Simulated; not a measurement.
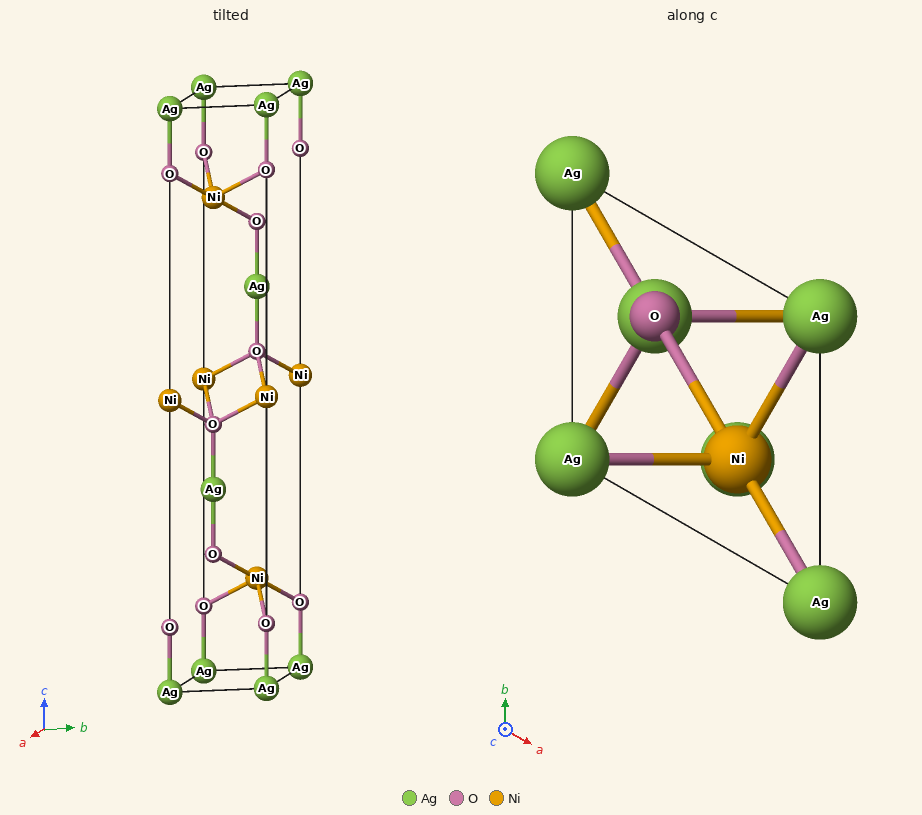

Ball-and-stick drawing of the structure, looking slightly off an axis and along the c axis. The lines enclose the conventional unit cell; boundary atoms appear with their images. Cell: a = 3.01 Å, b = 3.01 Å, c = 18.43 Å, α = 90.00°, β = 90.00°, γ = 120.00°.

Where the cell comes from: a generated cell, made by putting these elements into a known structure type (the compound may or may not exist in this form). No relaxation was applied. It went into a calculation with the program.

### Describe the arrangement of the atoms.

The solid is NiAgO2. It belongs to space group R-3m (No. 166) and has a rhombohedral (trigonal R) lattice. This arrangement goes by the name delafossite (3R) type. Cell content 3 Ni, 3 Ag, 6 O; Z = 3. Ag is coordinated by two O in a linear arrangement at about 2.0 Å. Around each O lie three Ni and one Ag in a distorted tetrahedral arrangement (about 2.0 Å to Ni, 2.0 Å to Ag). The neighbours of Ni are six O in a distorted octahedral arrangement at about 2.0 Å. Some metal-metal contacts may not be counted. The bonds build a three-dimensional framework.

Run with DFT, PAW plane waves, r2SCAN and these settings: wavefunction cutoff 500 eV, k-points about 0.35 Å⁻¹ apart, Fermi-Dirac smearing of 0.1 eV, collinear spins.

### Which atoms carry magnetic moments in this run, and how do they order?

The state reached is ferromagnetic. Sizes: Ni 1.1 μB; net moment 2.0 μB in the run's cell of 8 atoms.

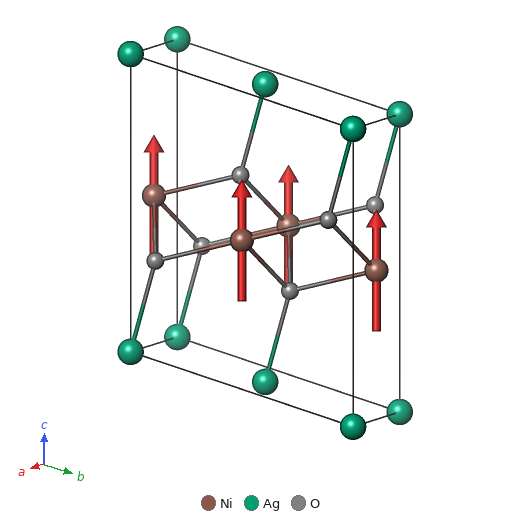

Site moments above 0.25 μB as arrows, small induced ones on non-metal atoms left out (red along the largest or up, blue against, purple across). The run's cell of 8 atoms is drawn in a reduced setting, so axes and origin can differ from the first picture.

### Classify it as metallic or gapped, with the value.

No gap: in this calculation bands cross the Fermi level.

### How are the electrons shared out in a Bader analysis?

Ni +1.41 e; Ag +0.57 e; O -0.99 e.

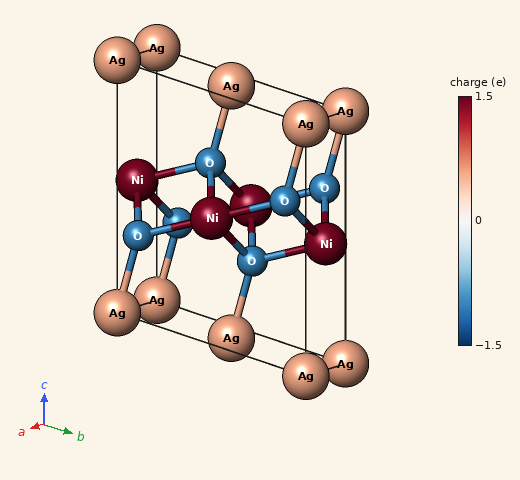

The atoms coloured by those charges. The run's cell of 8 atoms is drawn in a reduced setting, so axes and origin can differ from the first picture.

### Is the structure relaxed at this level of theory?

No. The largest force is 1.03 eV/Å, on O. The pressure is -9.1 GPa, so the cell would contract.

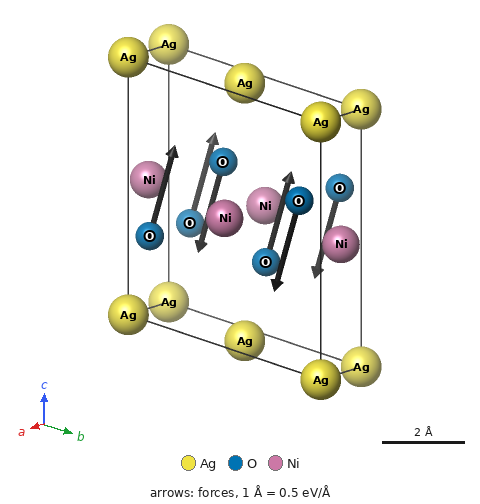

The forces as arrows. The run's cell of 8 atoms is drawn in a reduced setting, so axes and origin can differ from the first picture.

Run time: the run behind this (8 atoms in its input) took 74 s on one thread (processor not recorded). The program was a development build.
